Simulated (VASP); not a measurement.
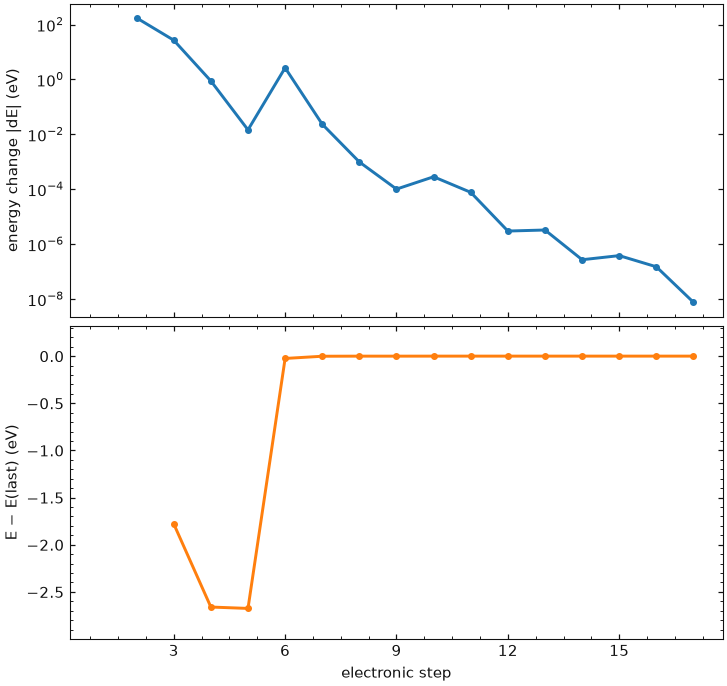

The plot shows the electronic steps of a calculation: energy change |dE|, free energy less its last value. The first two energies lie far off the scale and aren't drawn.

System: Ge (Fd-3m, 2 atoms in the cell; hydrostatic strain −3.0%).
Method: DFT, r2SCAN, plane waves, PAW (VASP 6.6.1); cutoff 520 eV, 8×8×8 k-mesh, Gaussian smearing of 0.01 eV.

Was self-consistency reached?

Answer. Converged, in 17 steps. The energy change falls unevenly and jumps up by a factor of two or more twice on the way down, most sharply at step 6 (by a factor of about 200). The jump at step 6 comes where the charge density, held fixed for the first 5 steps, starts to be updated.

What is the energy change at the start and at the end?

Answer. It starts near 200 and ends near 8 × 10⁻⁹ eV.

The r2SCAN single point behind this (2 atoms in its input) needed 2.2 min (wall time) on one MPI rank of Intel Xeon Platinum 8488C. Command: `mpirun -np 1 vasp_std`. The host was shared with other jobs, which can slow a run.
